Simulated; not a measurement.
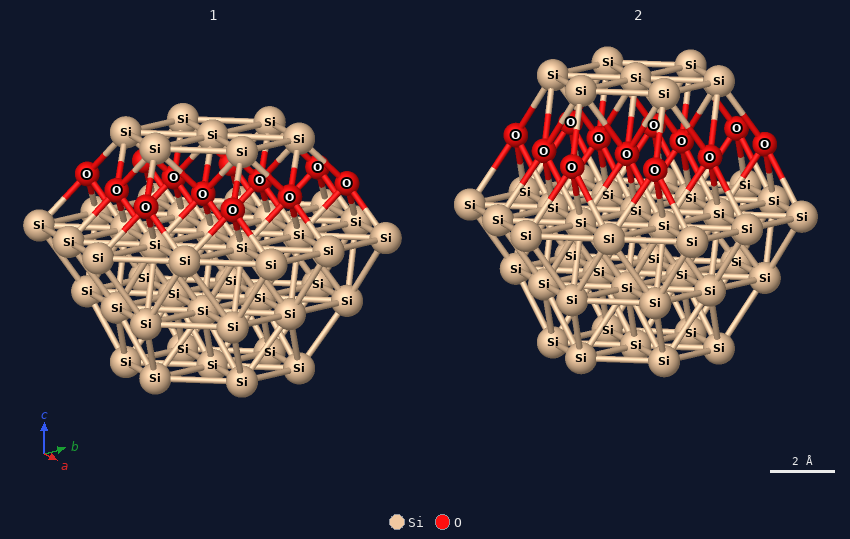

Two geometries of a crystal of Si$_{5}$O (a generated structure, set up in P-6m2) (coarse preliminary run), drawn at one scale. One is the start of a relaxation, the other its converged end. Style: ball-and-stick. Shown: the atoms within 5.8 Å of the atom that moves most (axes of the cell of the calculation), slightly off an axis.

Theory: DFT PBE, scalar-relativistic, plane waves, PAW. Settings: plane-wave cutoff 420 eV; k-point mesh 6 × 6 × 2; occupations gaussian; smearing width 0.1 eV; collinear spin; cell and atoms relaxed; force threshold 0.04 eV/Å; at most 70 steps.

Question: Which geometry has the lower energy?

Answer: Structure 1 is the relaxed one. The largest moves relative to the cell, 0.37 Å, are those of Si atoms. O stays in place. The drawn cell changes as follows: a = b 2.665 → 2.781 Å (+4.4 %), c 12.952 → 11.697 Å (−9.7 %); the volume changes by −1.6 %. Near-neighbour distances that change, for instance: Si–Si 4.265 → 3.103 Å, O–Si 2.630 → 2.233 Å, Si–Si 2.665 → 2.781 Å, Si–Si 2.662 → 2.748 Å. The space group stays P-6m2 (No. 187). Over 7 accepted moves (8 points after the start) the energy falls by 419 meV per atom. Largest force component: 2.1 eV/Å at the start, 0.011 eV/Å at the end. Pressure: −1.12 GPa at the start and 0.06 GPa at the end. The SCF was repeated once at an unchanged geometry on a basis and grid sized afresh for the cell, which shifted the energy by 1.0 meV per atom at most. The program noted that the starting moments weren't kept.

Limits of the set-up: the k-point mesh may be coarse for a cell with partly filled bands.

Run time: the PBE cell relaxation behind this (6 atoms in its input) took 1.9 min (wall time) on one thread of Intel Xeon at 2.5 GHz (Skylake/Cascade Lake), with a peak memory of 0.35 GiB. The command was `dft run input.yaml --threads 1 --pin off --max-ram 2560MiB --backend cpu --events-out ev --progress --plain --runs-dir out`. The host was shared with other jobs. The program was a development build.
